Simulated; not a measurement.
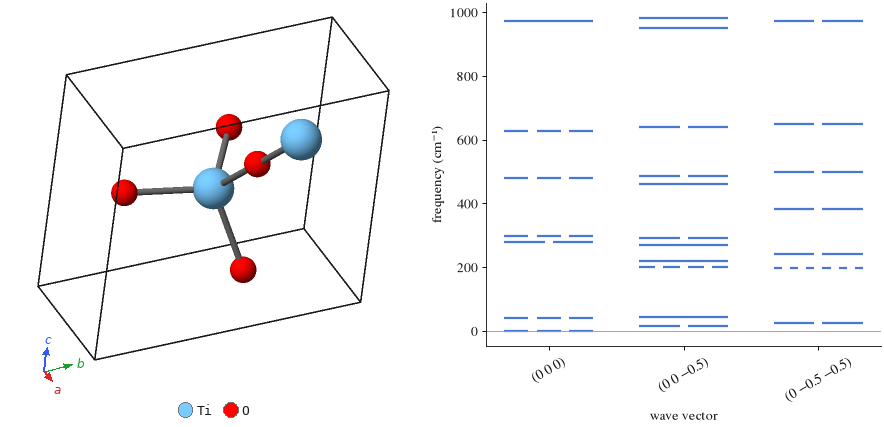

The figure shows the phonon frequencies at several wave vectors (in fractions of the reciprocal vectors of the given cell) for TiO₂, space group Fd-3m (No. 227) (cell built by us, not taken from a database). Imaginary frequencies are drawn as negative. The cell is drawn beside the plot.

The given structure:
```yaml
crystal:
  lattice:
    - [0.00000, 4.19722, 4.19722]
    - [4.19722, 0.00000, 4.19722]
    - [4.19722, 4.19722, 0.00000]
  atoms:
    - { symbol: Ti, position: [0.75000, 0.75000, 0.75000] }
    - { symbol: Ti, position: [0.50000, 0.50000, 0.50000] }
    - { symbol: O, position: [0.62500, 0.62500, 0.62500] }
    - { symbol: O, position: [0.62500, 0.62500, 0.12500] }
    - { symbol: O, position: [0.62500, 0.12500, 0.62500] }
    - { symbol: O, position: [0.12500, 0.62500, 0.62500] }
```

Computed with an electronic-structure code: harmonic phonon frequencies at the irreducible points of a q mesh with atoms at rest in the given cell, q in fractions of the reciprocal cell vectors, no long-range term at q = 0, imaginary frequencies are negative, the first points where there are many; plane waves with PAW datasets. Level: PBE, no spin polarisation.

wave cutoff 420 eV; k mesh 6×6×6; occupations fixed; pressure 0 GPa; phonon method linear response; q mesh 2×2×2.

Is the structure dynamically stable by these modes?

No frequency is imaginary, so the structure is stable to these displacements at the wave vectors computed.

What is the highest frequency?

The highest mode among the wave vectors computed lies at 980.1 cm⁻¹, at (0 0 −0.5) (at the zone centre itself the field of polar modes is left out).

Timing: the PBE phonon run behind this needed 6.4 min of wall time on one thread of Arm Neoverse V2, with a peak memory of 1.4 GiB. Command: `dft run input.yaml --threads 1 --pin off --max-ram 2560MiB --backend cpu --events-out ev --progress --plain --runs-dir out`. The host was shared, and the program was a development build.
